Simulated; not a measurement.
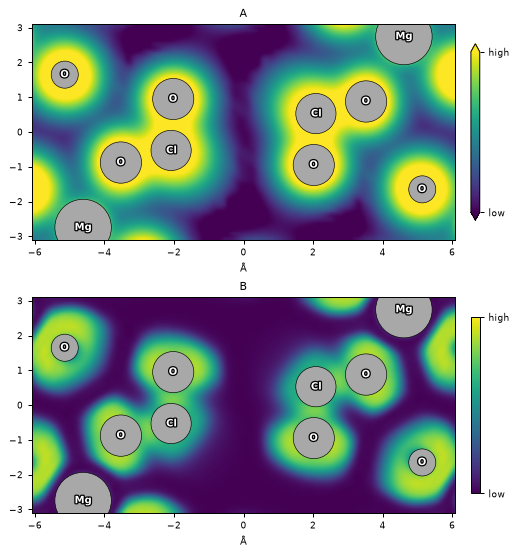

MgH₈Cl₂O₁₂: 2 fields on the (010) plane of the conventional cell, with unlabelled colour scales. Grey discs cover the atomic cores.

Space group C2/m.

All numbers below come from DFT, PBE, plane-wave PAW, default files, scalar-relativistic.

> Which field does each panel show? The fields are: electron localisation function and valence pseudo-density.

Panel A: valence pseudo-density. Panel B: electron localisation function. From the grid: Mg–O (2.16 Å): the density is about 0.25 e/Å³ at the midpoint; the ELF peaks at about 0.85 in the valence shell of O, 0.6 Å from its nucleus, and is about 0.25 at the midpoint (an ionic contact with no shared pair).

Run time: the run behind this (23 atoms in its input) needed 28 s on one thread of Intel Xeon Platinum 8488C (Sapphire Rapids), with a peak memory of 0.78 GiB. The host was shared, so the time is rough. The program was a development build.
